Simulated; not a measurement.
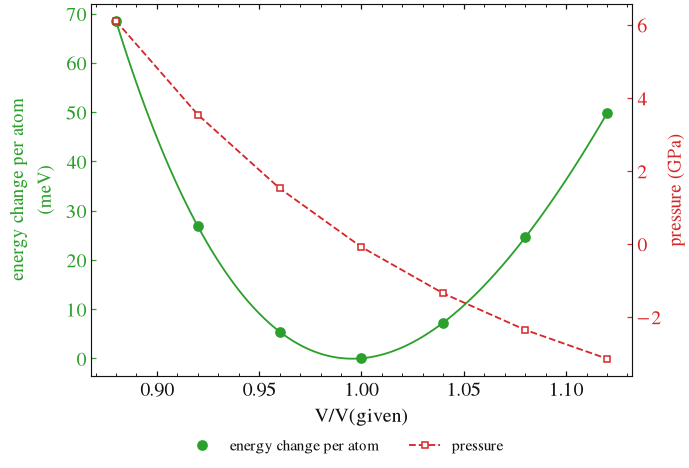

The plot gives the computed energy change per atom and pressure against V/V(given) for Te, space group P6_3/mmc (No. 194).

Starting cell:
```
CELL_PARAMETERS angstrom
4.30582 0.00000 0.00000
-2.15291 3.72895 0.00000
0.00000 0.00000 4.41859
ATOMIC_POSITIONS crystal
Te 0.33333 0.66667 0.25000
Te 0.66667 0.33333 0.75000
```

Computed with an electronic-structure code: plane-wave DFT, scalar-relativistic PAW made under PBE with cores redone for the functional, no dispersion; the given relaxed cell is scaled uniformly, energy at zero smearing counts from the unscaled cell, pressure at the given Fermi-Dirac smearing is positive in compression. Level: BLYP, no spin polarisation.

- wave cutoff: 420 eV
- smearing width: 0.1 eV
- k mesh: 10×10×8

V(given) is 35.47 Å³/atom.

### What equilibrium volume and bulk modulus follow from the curve?

A third-order Birch–Murnaghan fit gives V0 = 35.32 Å³/atom, B0 = 36.3 GPa and B′ = 4.8.

### What does the pressure do across the range?

It falls from 6.11 GPa at V/V(given) 0.88 to −3.15 GPa at 1.12, and changes sign near 1.00.

The computed values:

```json
{"V/V(given)": "0.88", "energy change per atom (meV)": "68.50", "pressure (GPa)": "6.11"}
{"V/V(given)": "0.92", "energy change per atom (meV)": "26.82", "pressure (GPa)": "3.54"}
{"V/V(given)": "0.96", "energy change per atom (meV)": "5.40", "pressure (GPa)": "1.52"}
{"V/V(given)": "1.00", "energy change per atom (meV)": "0.00", "pressure (GPa)": "-0.09"}
{"V/V(given)": "1.04", "energy change per atom (meV)": "7.26", "pressure (GPa)": "-1.36"}
{"V/V(given)": "1.08", "energy change per atom (meV)": "24.53", "pressure (GPa)": "-2.36"}
{"V/V(given)": "1.12", "energy change per atom (meV)": "49.71", "pressure (GPa)": "-3.15"}
```

Run times: 7 timed runs behind this (BLYP equation of state; inputs of 2 atoms) needed 2.1 to 3.6 s of wall time each (median 2.5 s), on 2 threads of Arm Neoverse V2. The hosts were shared, and the program was a development build.
